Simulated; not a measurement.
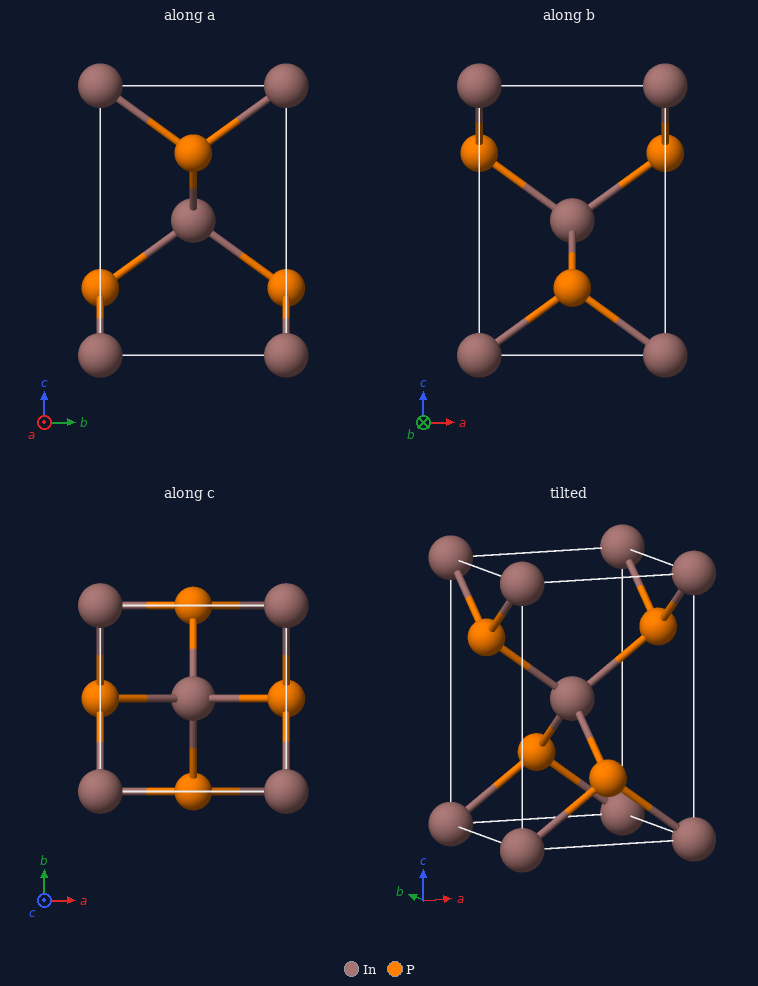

A ball-and-stick rendering, viewed along the a axis, along the b axis, along the c axis and slightly off an axis. The conventional unit cell is outlined; an atom on or near a face, edge or corner is repeated at each equivalent position.

Lattice parameters: a = 4.1773 Å, b = 4.1773 Å, c = 6.0553 Å, α = 90.000°, β = 90.000°, γ = 90.000°.

### Transcribe the picture into a CIF in P1 with every atom of the cell.

```cif
data_structure
_symmetry_space_group_name_H-M 'P 1'
_symmetry_Int_Tables_number 1
_cell_length_a 4.1773
_cell_length_b 4.1773
_cell_length_c 6.0553
_cell_angle_alpha 90.000
_cell_angle_beta 90.000
_cell_angle_gamma 90.000
_cell_volume 105.66
loop_
_atom_site_label
_atom_site_type_symbol
_atom_site_fract_x
_atom_site_fract_y
_atom_site_fract_z
_atom_site_occupancy
In1 In 0.0000 0.0000 0.0000 1
P1 P 0.5000 0.0000 0.2500 1
In2 In 0.5000 0.5000 0.5000 1
P2 P 0.0000 0.5000 0.7500 1
```

The structure was taken from a structure type filled with these elements by a generator (whether the compound takes this form wasn't checked). The cell was then strained or its atoms displaced on purpose. It was the input of a calculation with the program.

Time and hardware: the PBE single point behind this (2 atoms in its input) took 3.2 s on 2 threads (processor not recorded). The program was a development build.
